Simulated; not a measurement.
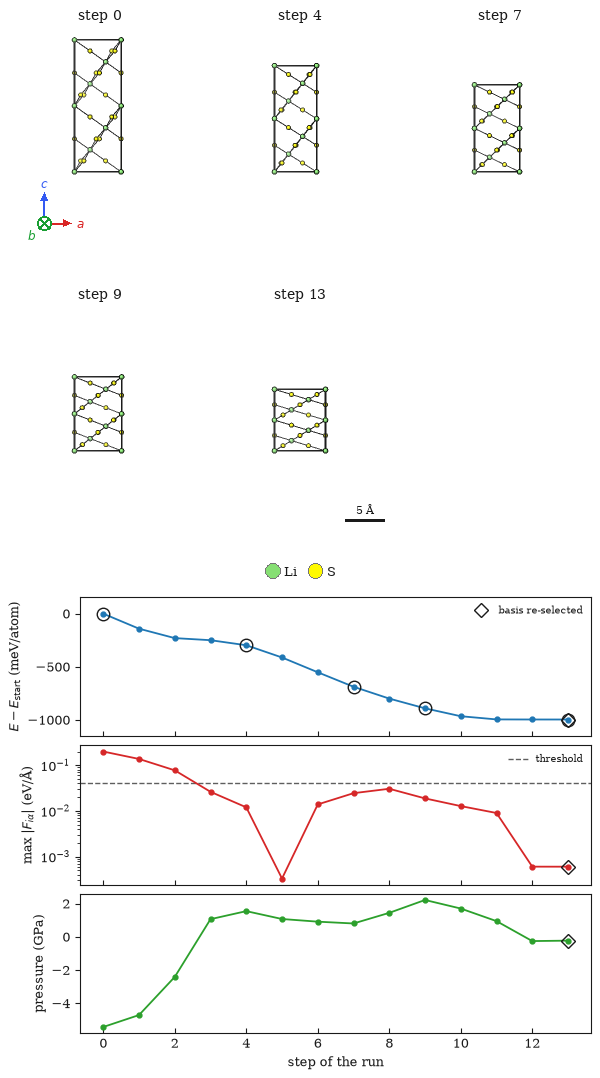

Frames of a relaxation of a crystal of LiS₃ (a generated structure, set up in R-3c) (coarse preliminary run), marked on the history of the run. Style: ball-and-stick. Shown: the conventional cell (3 times the calculation's cell), along the b axis. Lengths and directions refer to the drawn axes.

Level of theory: DFT PBE, scalar-relativistic, plane waves, PAW. Settings: plane-wave cutoff 420 eV; k-point mesh 4 × 4 × 4; occupations gaussian; smearing width 0.1 eV; no spin polarisation; cell and atoms relaxed; force threshold 0.04 eV/Å; at most 70 steps.

### Describe the path.

The largest moves relative to the cell, 0.27 Å, are those of S atoms. Li stays in place. The volume changes by −44.2 %, with a = b 7.071 → 7.734 Å (+9.4 %), c 17.321 → 8.073 Å (−53.4 %). Some distances before and after: S–S 3.544 → 2.607 Å, Li–S 2.512 → 2.332 Å. Bond angles that change, for instance: S–Li–S 90.3° → 112.0°, S–Li–S 89.7° → 68.0°, Li–S–Li 168.7° → 180.0°. The space group (tolerance 0.01 Å) goes from R-3c (No. 167) to R-3m (No. 166). Over 12 accepted moves (13 points after the start) the energy falls by 996 meV per atom. Largest force component: 0.2 eV/Å at the start, 0.0006 eV/Å at the end. The pressure goes from −5.42 to −0.23 GPa. At 1 point the geometry stayed and the basis and grid were re-selected for the new cell (energy shift of 0.1 meV per atom at most each time). Energy changes below include the shifts from bases selected anew. From step 0 to 4: S atoms move most (0.15 Å), volume −34.3 %, energy −297 meV per atom. From step 4 to 7: S atoms move most (0.02 Å), volume −6.1 %, energy −391 meV per atom. From step 7 to 9: S atoms move most (0.03 Å), volume −7.2 %, energy −203 meV per atom. From step 9 to 13: S atoms move most (0.03 Å), volume −2.5 %, energy −105 meV per atom.

```json
{"step": "0", "E − E(0), meV/atom": "0.00", "largest force component, eV/Å": "0.1999", "pressure, GPa": "-5.42", "volume, Å³/atom": "31.250", "note": ""}
{"step": "1", "E − E(0), meV/atom": "-141.21", "largest force component, eV/Å": "0.1375", "pressure, GPa": "-4.70", "volume, Å³/atom": "27.090", "note": ""}
{"step": "2", "E − E(0), meV/atom": "-229.93", "largest force component, eV/Å": "0.0775", "pressure, GPa": "-2.41", "volume, Å³/atom": "23.416", "note": ""}
{"step": "3", "E − E(0), meV/atom": "-249.50", "largest force component, eV/Å": "0.0262", "pressure, GPa": "1.07", "volume, Å³/atom": "20.930", "note": ""}
{"step": "4", "E − E(0), meV/atom": "-297.06", "largest force component, eV/Å": "0.0120", "pressure, GPa": "1.55", "volume, Å³/atom": "20.522", "note": ""}
{"step": "5", "E − E(0), meV/atom": "-412.23", "largest force component, eV/Å": "0.0003", "pressure, GPa": "1.07", "volume, Å³/atom": "20.263", "note": ""}
{"step": "6", "E − E(0), meV/atom": "-551.42", "largest force component, eV/Å": "0.0139", "pressure, GPa": "0.91", "volume, Å³/atom": "19.777", "note": ""}
{"step": "7", "E − E(0), meV/atom": "-687.71", "largest force component, eV/Å": "0.0245", "pressure, GPa": "0.81", "volume, Å³/atom": "19.270", "note": ""}
{"step": "8", "E − E(0), meV/atom": "-799.02", "largest force component, eV/Å": "0.0306", "pressure, GPa": "1.45", "volume, Å³/atom": "18.565", "note": ""}
{"step": "9", "E − E(0), meV/atom": "-890.75", "largest force component, eV/Å": "0.0188", "pressure, GPa": "2.22", "volume, Å³/atom": "17.876", "note": ""}
{"step": "10", "E − E(0), meV/atom": "-965.04", "largest force component, eV/Å": "0.0128", "pressure, GPa": "1.70", "volume, Å³/atom": "17.481", "note": ""}
{"step": "11", "E − E(0), meV/atom": "-995.10", "largest force component, eV/Å": "0.0090", "pressure, GPa": "0.95", "volume, Å³/atom": "17.077", "note": ""}
{"step": "12", "E − E(0), meV/atom": "-995.86", "largest force component, eV/Å": "0.0006", "pressure, GPa": "-0.25", "volume, Å³/atom": "17.425", "note": ""}
{"step": "13", "E − E(0), meV/atom": "-995.98", "largest force component, eV/Å": "0.0006", "pressure, GPa": "-0.23", "volume, Å³/atom": "17.425", "note": "same geometry, new basis"}
```

Cost: the PBE cell relaxation behind this (8 atoms in its input) took 40 s of wall time on one thread of Intel Xeon 6975P-C (Granite Rapids), with a peak memory of 0.55 GiB. Launch command: `dft run input.yaml --threads 1 --pin off --max-ram 2560MiB --backend cpu --events-out ev --progress --plain --runs-dir out`. The host was shared, and the program was a development build.
